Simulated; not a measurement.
# Calculations on Si₂₅O₄₇

**1. Relaxation**

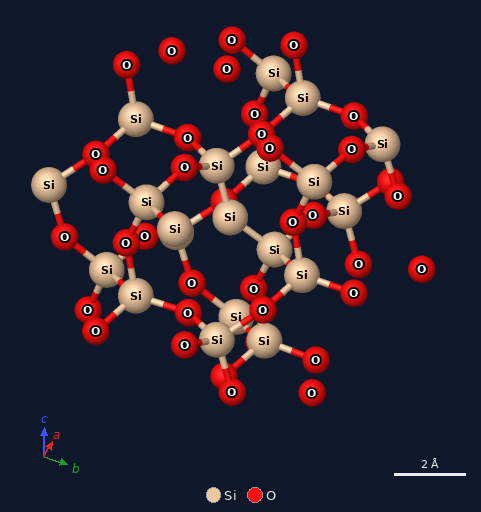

A defect cell of composition Si25O47 (cell charge +2), before the relaxation. A ball-and-stick model of the atoms within 5.8 Å of the atom that moves most (axes of the cell of the calculation, reduced to other axes (origin shifted)), seen from a free direction. Lengths and directions refer to the drawn axes.

These are results of an electronic-structure code, DFT, PBEsol, PAW, plane waves, not measurements.

Settings: plane-wave cutoff 420 eV; k-point mesh 1 × 1 × 1; mesh shifted by (0.25, 0.25, 0.25); no spin polarisation; atoms relaxed in a fixed cell; force threshold 0.03 eV/Å; at most 80 steps.

```
Si O
1.0
     9.90164    0.00000    0.00000
    -4.95082    8.57507    0.00000
     0.00000    0.00000   10.88588
Si O
25 47
Direct
  0.23429 0.99895 0.16443
  0.23682 0.00146 0.66765
  0.23572 0.49987 0.16754
  0.23298 0.49519 0.66317
  0.73805 0.00130 0.16729
  0.73592 0.99766 0.67202
  0.73423 0.50190 0.16567
  0.73458 0.50097 0.66765
  0.99980 0.23606 0.33186
  0.00164 0.23855 0.83322
  0.00201 0.73817 0.33391
  0.00090 0.73820 0.83529
  0.49866 0.23720 0.33640
  0.49927 0.23296 0.83247
  0.50367 0.73876 0.33419
  0.50316 0.73963 0.83248
  0.26659 0.26798 0.00021
  0.26425 0.26321 0.50162
  0.26595 0.76759 0.00200
  0.26122 0.76313 0.50018
  0.76318 0.25997 0.99823
  0.76417 0.26762 0.49975
  0.76595 0.76759 0.99900
  0.76740 0.76589 0.50143
  0.42776 0.29627 0.44165
  0.20503 0.13311 0.10592
  0.19834 0.13181 0.60721
  0.20458 0.63130 0.10611
  0.21149 0.63521 0.60738
  0.70609 0.12985 0.10668
  0.70708 0.12777 0.60712
  0.70471 0.63148 0.10785
  0.70903 0.63102 0.60280
  0.37054 0.07937 0.27311
  0.36718 0.07304 0.77377
  0.36695 0.57249 0.27379
  0.36780 0.57190 0.77079
  0.86757 0.07469 0.27519
  0.86587 0.07350 0.77615
  0.86822 0.57426 0.27401
  0.86851 0.57566 0.77521
  0.42213 0.28765 0.93975
  0.42512 0.79278 0.43698
  0.42629 0.79411 0.93711
  0.92702 0.29162 0.44260
  0.92414 0.29388 0.94085
  0.92409 0.79312 0.43930
  0.92828 0.79401 0.93991
  0.13063 0.20262 0.39212
  0.13338 0.20788 0.89487
  0.13106 0.70844 0.39464
  0.13121 0.70358 0.89579
  0.63486 0.20408 0.39068
  0.63244 0.20874 0.89249
  0.63599 0.70640 0.39393
  0.63409 0.70650 0.89447
  0.07430 0.36744 0.22519
  0.07079 0.36492 0.72471
  0.07374 0.86514 0.22397
  0.07333 0.87078 0.72496
  0.57256 0.36737 0.22634
  0.57068 0.36322 0.72480
  0.57190 0.86452 0.22435
  0.57369 0.86402 0.72731
  0.29232 0.42618 0.06171
  0.29534 0.42810 0.55747
  0.29047 0.92701 0.05772
  0.29337 0.92796 0.56059
  0.79416 0.42502 0.05678
  0.79406 0.42699 0.56195
  0.79413 0.92939 0.05998
  0.79080 0.92505 0.56072
```

Question: Predict the outcome.

Answer: After 18 geometry steps the energy has fallen by 19.218 eV per cell of the calculation. The largest force component goes from 30 to 0.03 eV/Å. The largest move is that of Si25, 1.22 Å along [−2 −1 0]. By element the largest moves are Si 1.22 Å, O 0.99 Å. The lattice vectors keep their values. Some distances before and after: Si25–O55 3.555 → 1.804 Å, Si25–O33 3.548 → 1.821 Å, Si24–Si25 4.209 → 2.671 Å, Si13–Si25 1.600 → 2.367 Å. New near contacts form, among them: Si25–O33 (3.55 → 1.82 Å), Si25–O55 (3.56 → 1.80 Å). Among the angles between lasting bonds that change: Si13–Si25–Si18 142.4° → 105.3°, Si2–O27–Si18 139.1° → 175.9°, O33–Si24–O55 107.7° → 84.1°. The run took 20 s on 1 × NVIDIA GB300 Max-Q with 8 threads of Arm Neoverse-V2, peak memory 1.9 GiB.

The end point in the same view:

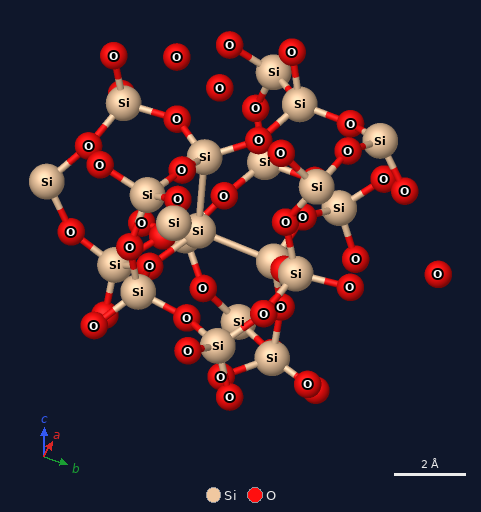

Limits of the set-up: the cell is charged, on a uniform background, and energies carry no finite-size correction.

**2. Relaxation**

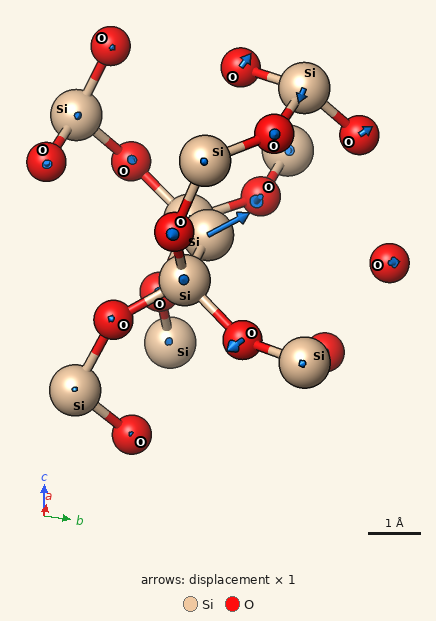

This is a relaxation of a defect cell of composition Si25O47 (cell charge −2). The starting structure is drawn; blue arrows show the displacements, at their true length.

A ball-and-stick model of the atoms within 4.2 Å of the atom that moves most (axes of the cell of the calculation (origin shifted)), seen from a free direction.

All numbers below come from DFT, PBEsol, PAW, plane waves. Set-up: plane-wave cutoff 420 eV; k-point mesh 1 × 1 × 1; mesh shifted by (0.25, 0.25, 0.25); no spin polarisation; atoms relaxed in a fixed cell; force threshold 0.03 eV/Å; at most 80 steps.

Which element moves most?

Answer. Silicon: up to 0.98 Å, against 0.59 Å for oxygen.

Describe the change and its energy.

Answer. A Si atom moves most: 0.98 Å along [3 3 1]. Largest moves by element: Si 0.98 Å, O 0.59 Å. The cell stays as it was. Among the contacts that change: Si–Si 3.638 → 2.490 Å, Si–Si 1.600 → 2.206 Å, Si–Si 1.620 → 2.196 Å, O–Si 1.596 → 1.691 Å. New near contacts form, among them: Si–Si (3.64 → 2.49 Å). Among the angles between lasting bonds that change: Si–Si–Si 142.4° → 98.8°, Si–Si–O 112.8° → 129.3°, Si–O–Si 144.4° → 131.8°. Over 15 geometry steps the energy falls by 15.489 eV per cell of the calculation. Largest force component: 20 eV/Å at the start, 0.03 eV/Å at the end. Cost: 17 s on 1 × NVIDIA GB300 Max-Q with 8 threads of Arm Neoverse-V2, peak memory 1.9 GiB.

Limits of the set-up: the cell is charged, on a uniform background, and energies carry no finite-size correction.

**3. Defect**

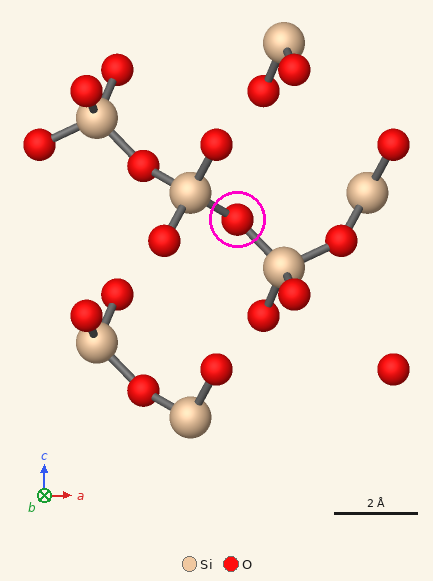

Perfect SiO2. Style: ball-and-stick. Shown: the atoms within 5.4 Å of one point, in a slice 4.2 Å thick across the line of sight, along the b axis.

Method: DFT, PBEsol, PAW, plane waves. Settings: plane-wave cutoff 420 eV; k-point mesh 1 × 1 × 1; mesh shifted by (0.25, 0.25, 0.25); collinear spin. Fermi-Dirac smearing of 0.01 eV. A uniform background neutralises the charged cell. The axes drawn are those of the host's conventional cell.

An oxygen atom is replaced by silicon at the ringed place, in charge state +3. The supercell has 72 sites, and the atoms are relaxed at the host's cell.

Question: Predict the relaxed surroundings of the defect.

Answer: In the host the O atom has 2 Si at 1.62 Å; the Si atom ends with 2 O at 1.84 Å. Of the host's atoms, a silicon atom moves furthest from its site, by 1.43 Å. The Si atom itself moves about 1.48 Å from where it was put, the exact value depending on how a shift of the host is counted. The cell's net moment is 1.00 μB.

The relaxed defect, seen from the same direction:

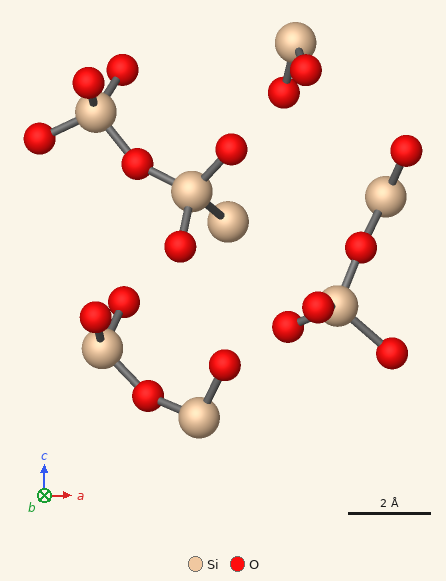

Limits of the set-up: the cell is charged, on a uniform background, and energies carry no finite-size correction.

**4. Defect**

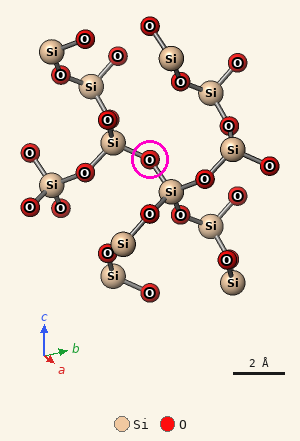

Perfect SiO₂. Style: ball-and-stick. Shown: the atoms within 6.0 Å of one point, in a slice 4.2 Å thick across the line of sight, slightly off an axis.

These are results of DFT, PBEsol, PAW, plane waves, not measurements. Set-up: plane-wave cutoff 420 eV; k-point mesh 1 × 1 × 1; mesh shifted by (0.25, 0.25, 0.25); collinear spin. Fermi-Dirac smearing of 0.01 eV. A uniform background neutralises the charged cell. The axes drawn are those of the host's conventional cell.

An oxygen atom is replaced by silicon at the ringed place, in charge state −1. The supercell has 72 sites, and the atoms are relaxed at the host's cell.

**Predict the relaxed surroundings of the defect.**

In the host the O atom has 2 Si at 1.62 Å; the Si atom ends with 2 Si at 2.22 to 2.24 Å. Of the host's atoms, an oxygen atom moves furthest from its site, by 0.68 Å. The Si atom itself moves about 0.94 Å from where it was put, the exact value depending on how a shift of the host is counted. The cell's net moment is 1.00 μB.

The relaxed defect, seen from the same direction:

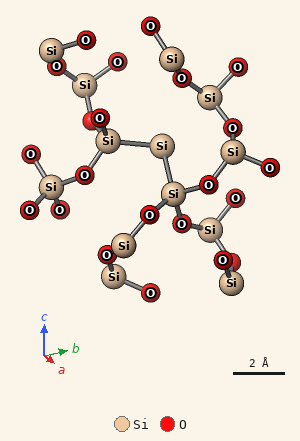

Limits of the set-up: the cell is charged, on a uniform background, and energies carry no finite-size correction.
